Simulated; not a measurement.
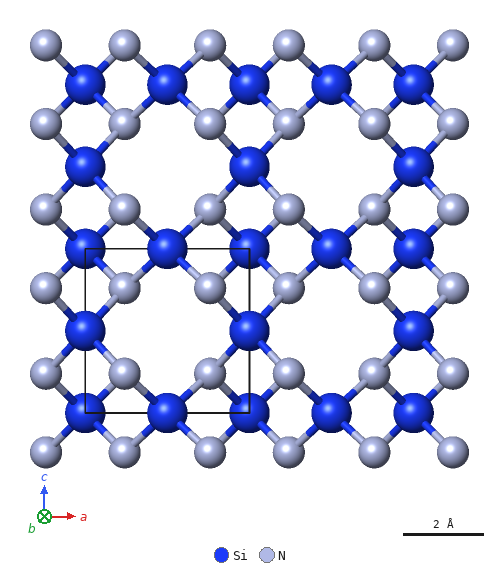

A crystal of Si3N4 (a generated structure, set up in P-43m), before the relaxation. A ball-and-stick model of the cell of the calculation, repeated 2 × 1 × 2 with one cell outlined, seen along the b axis.

The run lets cell and atoms move.

Computed with Kohn-Sham DFT of a periodic cell, PBEsol, built-in PAW.

The input:
```yaml
crystal:
  lattice:
    - [4.13078, 0.0, 0.0]
    - [0.0, 4.13078, 0.0]
    - [0.0, 0.0, 4.13078]
  atoms:
    - { symbol: Si, position: [0.0, 0.0, 0.5] }
    - { symbol: Si, position: [0.5, 0.0, 0.0] }
    - { symbol: Si, position: [0.0, 0.5, 0.0] }
    - { symbol: "N", position: [0.23952, 0.23952, 0.76048] }
    - { symbol: "N", position: [0.76048, 0.76048, 0.76048] }
    - { symbol: "N", position: [0.23952, 0.76048, 0.23952] }
    - { symbol: "N", position: [0.76048, 0.23952, 0.23952] }
hamiltonian:
  xc: pbesol
  pseudopotentials: { kind: paw }
kpoints:
  mp_grid: { grid: [7, 7, 7] }
scf:
  occupations: { method: fermi_dirac, width: 0.05 }
output:
  forces: true
  stress: true
  eigenvalues: true
  write_density: true
  write_potential: true
  elf: true
  volumetric_format: npy
relax:
  f_tol: 0.01
  max_steps: 40
  cell: { stress_tol: 0.05 }
```

Command:
```bash
dft run input.yaml --threads 4 --pin off --max-ram 11264MiB --backend cpu --events-out ev --progress --plain --runs-dir out
```

**Predict the outcome.**

The largest moves relative to the cell, 0.006 Å, are those of N atoms. Si stays in place. The volume changes by −1.9 %, with a = b = c 4.131 → 4.105 Å (−0.6 %). Some distances before and after: N–Si 1.765 → 1.756 Å. The space group stays P-43m (No. 215). The energy falls by 2.3 meV per atom in 4 accepted moves (6 points after the start). Largest force component: 0.03 eV/Å at the start, under 0.0001 eV/Å at the end. Pressure: −4.09 GPa at the start and 0.00 GPa at the end. The SCF was repeated twice at an unchanged geometry on a basis and grid sized afresh for the cell, which shifted the energy by 0.6 meV per atom at most. Cost: 7.8 s on 4 threads of Arm Neoverse V1, on a shared host, peak memory 0.34 GiB.

History of the run:

```json
{"step": "0", "E − E(0), meV/atom": "0.00", "largest force component, eV/Å": "0.0302", "pressure, GPa": "-4.09", "volume, Å³/atom": "10.069", "note": ""}
{"step": "1", "E − E(0), meV/atom": "-2.24", "largest force component, eV/Å": "0.0560", "pressure, GPa": "-1.82", "volume, Å³/atom": "9.952", "note": ""}
{"step": "2", "E − E(0), meV/atom": "-2.86", "largest force component, eV/Å": "0.0190", "pressure, GPa": "-0.16", "volume, Å³/atom": "9.887", "note": ""}
{"step": "3", "E − E(0), meV/atom": "-2.88", "largest force component, eV/Å": "0.0027", "pressure, GPa": "0.00", "volume, Å³/atom": "9.885", "note": ""}
{"step": "4", "E − E(0), meV/atom": "-2.32", "largest force component, eV/Å": "0.0027", "pressure, GPa": "-0.09", "volume, Å³/atom": "9.885", "note": "same geometry, new basis"}
{"step": "5", "E − E(0), meV/atom": "-2.33", "largest force component, eV/Å": "0.0000", "pressure, GPa": "0.00", "volume, Å³/atom": "9.882", "note": ""}
{"step": "6", "E − E(0), meV/atom": "-2.28", "largest force component, eV/Å": "0.0001", "pressure, GPa": "0.00", "volume, Å³/atom": "9.882", "note": "same geometry, new basis"}
```
